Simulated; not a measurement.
# Calculations on Be$_{16}$H

### Relaxation

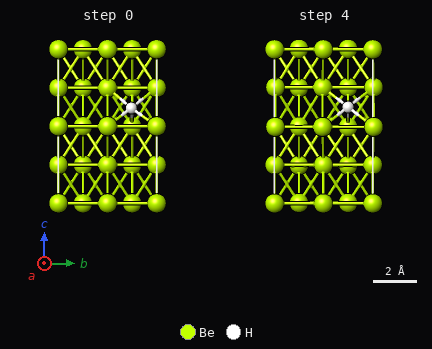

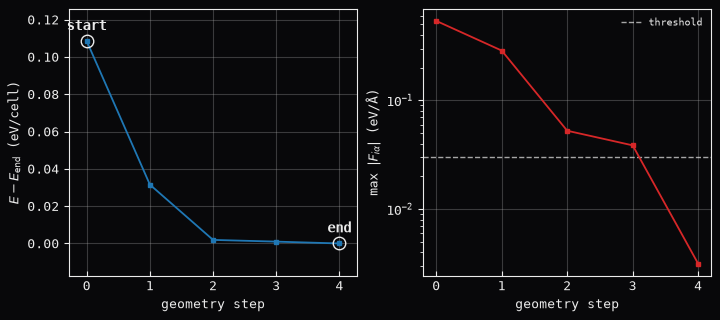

First and last geometry of a relaxation of a defect cell of composition Be16H, with the history of the run. Style: ball-and-stick. Shown: the cell of the calculation, reduced to other axes, along the a axis. Lengths and directions refer to the drawn axes.

It is an interstitial H in hcp Be. The run was meant to prepare an end point of a later path (interstitial hop) calculation, from a guessed geometry; whether the relaxed structure still is that end point isn't judged here.

Theory: DFT PBE, scalar-relativistic, plane waves, PAW. Settings: plane-wave cutoff 420 eV; k-point mesh 4 × 4 × 3; occupations gaussian; smearing width 0.05 eV; no spin polarisation; atoms relaxed in a fixed cell; force threshold 0.03 eV/Å; at most 60 steps.

**Did the run converge, and what did it change?**

It converged. The energy falls by 0.108 eV per cell of the calculation in 4 geometry steps. The largest force component goes from 0.54 to 0.0032 eV/Å. The H atom moves most: 0.062 Å along [−1 2 2]. By element the largest moves are H 0.062 Å, Be 0.059 Å. The cell stays as it was. Among the contacts that change: Be–H 1.533 → 1.650 Å, Be–Be 2.290 → 2.379 Å, Be–Be 2.290 → 2.202 Å, Be–Be 2.229 → 2.302 Å. Among the angles between lasting bonds that change: Be–H–Be 175.2° → 179.8°. Cost: 31 s on 1 thread of Arm Neoverse V1, with other jobs on the host, peak memory 0.36 GiB.

Limits of the set-up: the k-point mesh may be coarse for a cell with partly filled bands; the periodic images lie only 4.0 Å apart, so the values are limited by the cell's size.

### Relaxation

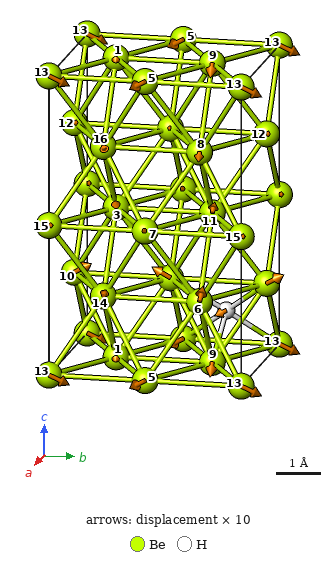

This is a relaxation of a defect cell of composition Be16H. The starting structure is drawn; orange arrows show the displacements, magnified 10 times.

Style: ball-and-stick. Shown: the cell of the calculation, reduced to other axes, slightly off an axis. Lengths and directions refer to the drawn axes.

It is an interstitial H in hcp Be. The run was meant to prepare an end point of a later path (interstitial hop) calculation, from a guessed geometry; whether the relaxed structure still is that end point isn't judged here.

These are results of DFT PBE, scalar-relativistic, plane waves, PAW, not measurements. Settings: plane-wave cutoff 420 eV; k-point mesh 4 × 4 × 3; occupations gaussian; smearing width 0.05 eV; no spin polarisation; atoms relaxed in a fixed cell; force threshold 0.03 eV/Å; at most 60 steps.

### Which element moves most?

Beryllium: up to 0.057 Å, against 0.033 Å for hydrogen.

### What did the optimiser do to the structure, and how much energy did it gain?

The largest moves, 0.057 Å, are those of Be atoms. By element the largest moves are Be 0.057 Å, H 0.033 Å. The cell stays as it was. Among the contacts that change: Be–Be 2.290 → 2.378 Å, Be–Be 2.290 → 2.202 Å, Be–H 1.574 → 1.650 Å, Be–Be 2.229 → 2.301 Å. The energy falls by 0.103 eV per cell of the calculation in 4 geometry steps. Largest force component: 0.54 eV/Å at the start, 0.0045 eV/Å at the end. The run took 32 s on 1 thread of Arm Neoverse V1 (shared host), peak memory 0.36 GiB.

Limits of the set-up: the k-point mesh may be coarse for a cell with partly filled bands; the periodic images lie only 4.0 Å apart, so the values are limited by the cell's size.

### Path

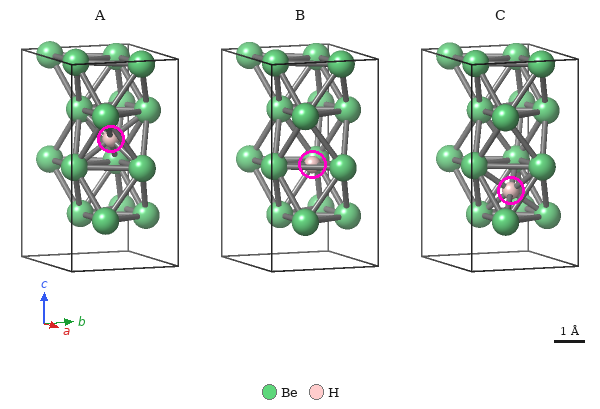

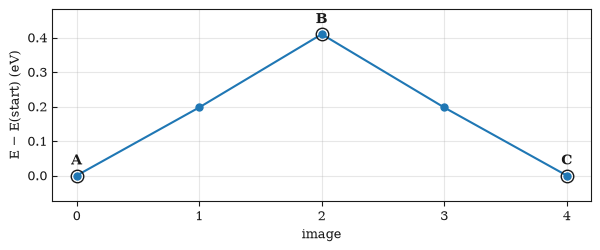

A search for the minimum-energy path of Be with an interstitial H (17 atoms in the cell) by the nudged elastic band. Images are numbered from 0 (start) to 4 (end). Frames A to C are images 0, 2, 4. The picture is a ball-and-stick view of the simulation cell (origin moved), seen slightly off an axis. The moving atom is ringed, with any periodic copies. Bonds to atoms that aren't drawn are left out.

Theory: DFT PBE, scalar-relativistic, plane waves, PAW. Run with plane-wave cutoff 420 eV; k-point mesh 4 × 4 × 3; Gaussian smearing 0.05 eV; 3 movable images; climbing image; force threshold 0.05 eV/Å; iteration limit 80; starting path by image-dependent pair potential.

**Describe the mechanism and the energy profile.**

The H atom travels furthest, 1.80 Å from end to end, along −c, on a straight line. At the highest image its nearest neighbour (Be) is 1.39 Å away, against 1.64 Å at the start, and the surrounding atoms stand up to 0.05 Å off the mean of their end positions. The two ends have the same energy, and the highest point, image 2, lies 0.41 eV above the start. The band converged in 8 iterations. The largest component of the band force went from 1.4 to 0.015 eV/Å. The climbing image converged on the top of the path. A check of its curvatures didn't confirm a first-order saddle.

Limits of the set-up: the k-point mesh may be coarse for a cell with partly filled bands; the periodic images lie only 4.0 Å apart, so the values are limited by the cell's size.

The run took 7.5 min on 1 thread of Arm Neoverse V1, on a shared host, peak memory 0.54 GiB.
